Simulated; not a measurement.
## Electronic structure of Al7InAs8 in real space

Input

```
crystal:
  lattice:
    - [5.7262083323, -5.7262083323, 0.0]
    - [5.7262083323, 0.0, 5.7262083323]
    - [0.0, -5.7262083323, 5.7262083323]
  atoms:
    - { symbol: In, position: [0.5, 0.0, 0.0] }
    - { symbol: Al, position: [0.500603203, 0.000603203, 0.499396797] }
    - { symbol: Al, position: [0.500603203, 0.499396797, 0.000603203] }
    - { symbol: Al, position: [0.500603203, 0.499396797, 0.499396797] }
    - { symbol: Al, position: [-0.000603203, 0.000603203, 0.000603203] }
    - { symbol: Al, position: [-0.000603203, 0.000603203, 0.499396797] }
    - { symbol: Al, position: [-0.000603203, 0.499396797, 0.000603203] }
    - { symbol: Al, position: [0.0, 0.5, 0.5] }
    - { symbol: As, position: [0.3694100628, 0.3917698117, 0.8694100628] }
    - { symbol: As, position: [0.3749079205, 0.3750306932, 0.3750306932] }
    - { symbol: As, position: [0.3694100628, 0.8694100628, 0.8694100628] }
    - { symbol: As, position: [0.3694100628, 0.8694100628, 0.3917698117] }
    - { symbol: As, position: [0.8750306932, 0.3750306932, 0.8749079205] }
    - { symbol: As, position: [0.8750306932, 0.3750306932, 0.3750306932] }
    - { symbol: As, position: [0.8917698117, 0.8694100628, 0.8694100628] }
    - { symbol: As, position: [0.8750306932, 0.8749079205, 0.3750306932] }
basis:
  ecutwfc: 420
kpoints:
  mp_grid: { grid: [4, 4, 4] }
hamiltonian:
  xc: pbesol
scf:
  occupations: { method: gaussian, width: 0.02 }
output:
  forces: true
  stress: true
  eigenvalues: true
  write_density: true
  write_potential: true
  elf: true
  volumetric_format: npy
relax:
  adjacent_minimum: "off"
  f_tol: 0.005
  max_steps: 80
  cell: { stress_tol: 0.05 }
```

Command:

```sh
dft run input.yaml --threads 4 --pin off --max-ram 10240MiB --backend cpu --events-out ev --progress --plain --runs-dir out
```

Below, planes, directions and counts refer to the conventional cell (a = 11.45 Å, b = 11.45 Å, c = 11.45 Å, α = 90.00°, β = 90.00°, γ = 90.00°).

The fields are those of the relaxed geometry.

Space group F-43m; a generated structure, not necessarily the stable one.

Theory: DFT PBEsol, scalar-relativistic, plane waves, PAW.

The density is the valence pseudo-density of a PAW calculation; it isn't the true density close to the nuclei.

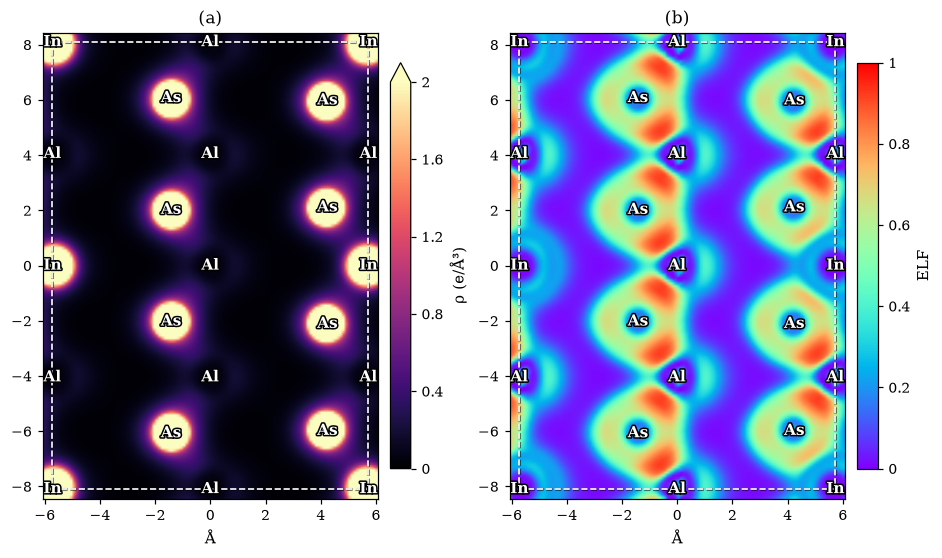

Figure 1. (a) valence charge density (pseudo); (b) ELF on the (110) plane of the conventional cell.

> Interpret the plot.

Atoms in the plane: In, Al and As. Al–As (2.48 Å): the density is about 0.46 e/Å³ at the midpoint; the ELF peaks at about 0.90 between the atoms (a covalent bond). In–As (2.58 Å): the density is about 0.44 e/Å³ at the midpoint; the ELF is about 0.55 at the midpoint. Between the atoms the lowest density in this plane is 0.02 e/Å³.

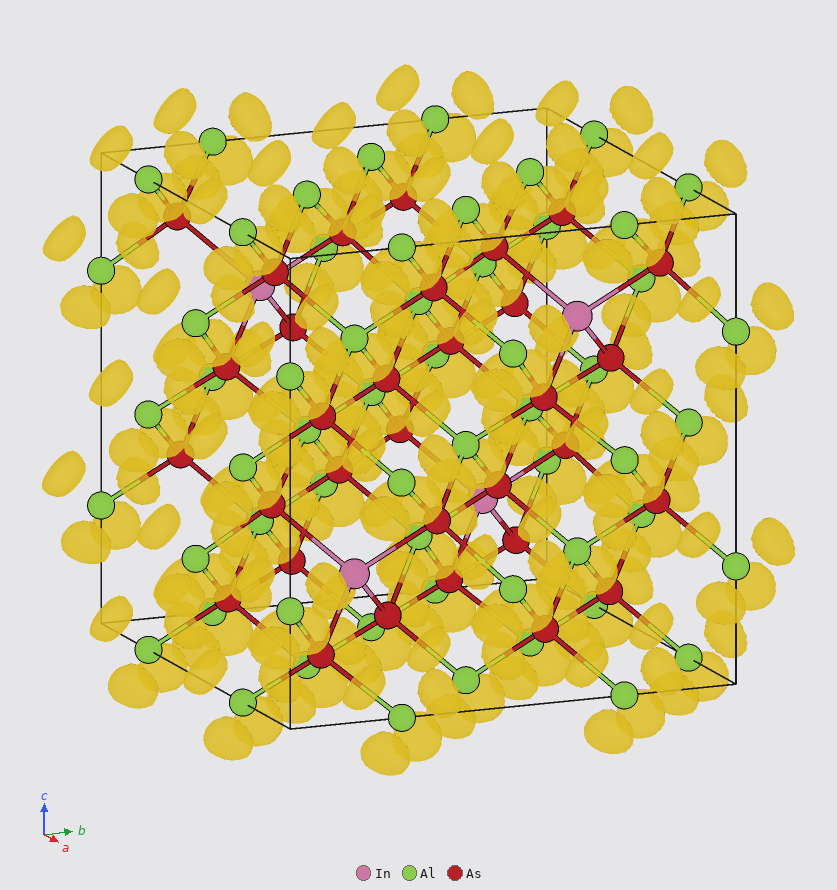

Figure 2. Isosurface of the ELF at 0.8 (yellow), seen slightly off an axis. Core shells and regions of very low density are left out. Sticks mark near contacts.

> What do the ELF domains correspond to?

At this value the surface marks out 112 regions between bonded Al–As atoms (shared pairs), counted in one cell of 64 atoms. Any copies at cell faces, edges or corners count once. Profiles from the grid: Al–As (2.45 Å): the ELF peaks at about 0.90 between the atoms: localised, covalent bonding.

> Does the calculation give a band gap?

It is gapped, with a Kohn–Sham gap of 1.3 eV at the computed k-points, an upper bound to the gap of this method.

Timing: a run of the PBEsol cell relaxation behind this (16 atoms in its input) took 37 s (wall time) on 4 threads of Arm Neoverse V1, with a peak memory of 1.1 GiB. The host was shared with other jobs. The program was a development build.
